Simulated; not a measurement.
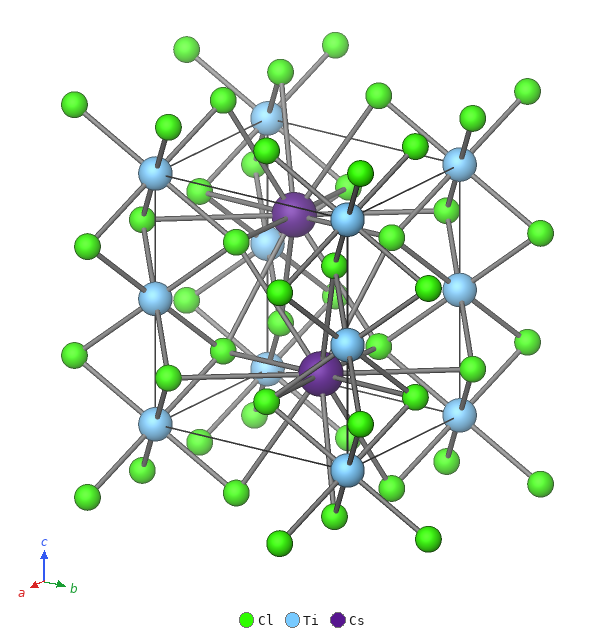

Ball-and-stick representation of a periodic structure, projected slightly off an axis. The wireframe shows the simulation cell. Some neighbours outside the box are added.

```xyz
10
Lattice="3.7163 6.4369 0.0000 -3.7163 6.4369 0.0000 0.0000 0.0000 6.1716" Properties=species:S:1:pos:R:3 pbc="T T T"
Cl    0.0000    2.0984    1.5429
Cl    1.8990    7.4861    4.6287
Cl    1.8990    5.3877    1.5429
Cl    0.0000   10.7753    4.6287
Cl   -1.8990    5.3877    1.5429
Cl   -1.8990    7.4861    4.6287
Ti    0.0000    0.0000    0.0000
Ti    0.0000    0.0000    3.0858
Cs   -0.0004    4.2915    4.6287
Cs   -0.0004    8.5823    1.5429
```

Run with DFT, PAW plane waves, PBE and these settings: a basis cut at 420 eV, a 5×5×6 grid in reciprocal space, cold smearing of 0.029 eV, no spin polarisation.

**Predict the Bader charges.**

Cs +0.88 e; Ti +1.45 e; Cl -0.78 e.

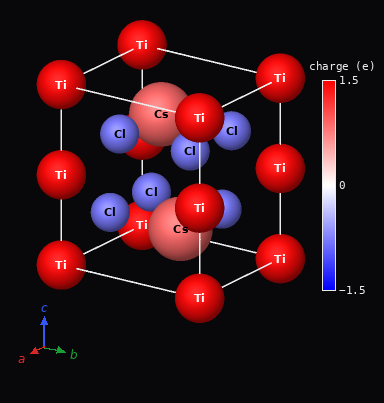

The atoms coloured by those charges.

Where the cell comes from: a generated cell, made by putting these elements into a known structure type (the compound may or may not exist in this form). No relaxation was applied. It was the input of a calculation with the program.

Cost: the run behind this (10 atoms in its input) took 1.7 min of wall time on one thread (processor not recorded). The program was a development build.
